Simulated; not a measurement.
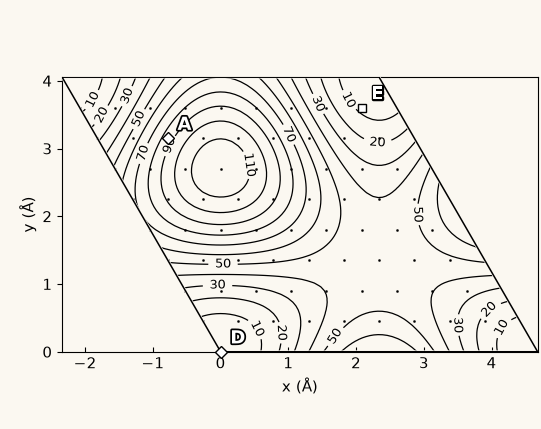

A bilayer of two CdTe sheets of the honeycomb type (4 atoms in the cell). 
- The upper layer of a bilayer is slid over the lower one; relaxed at each slide: nothing; the origin of the map has Te4 above Cd1; the distance between the facing planes is held at 3.85 Å.
- Places are given modulo a cell vector. The map is drawn in real space over the plane of the slide.
- The grid has 9 × 9 points; 19 points were computed and 62 follow by symmetry.
- Energies are in mJ/m², from the lowest grid point.
- At a held distance the lowest stacking need not be the one that binds best once the distance relaxes.
- Theory: DFT PBE+D3(BJ), scalar-relativistic, plane waves, PAW. Settings: cutoff 420 eV, k-mesh 6×6×1, gaussian smearing 0.05 eV, no spin polarisation.

In the figure: contour lines labelled in mJ/m², dots at the grid points, the outline of one cell of the plane, lettered points. Between grid points the surface is interpolated.

### Is A the lowest point of the computed grid?

No. A lies 85 mJ/m² above the lowest grid point, which is at (0/9, 0/9) of the cell vectors.

### What kind of point is each of A, D: minimum, saddle, maximum or slope?

A: on a slope; D: minimum. (In these two coordinates alone; a stationary point may lie a little off the grid point.)

PAW datasets: the set soft_1.

Run time: a run of the calculation behind this (4 atoms in its input) needed 10 min on one thread of Arm Neoverse V1. The command was `dft run input.yaml --threads 1 --pin off --max-ram 3072MiB --backend cpu --events-out ev --progress --plain --runs-dir out`. The host was shared, and the program was a development build.
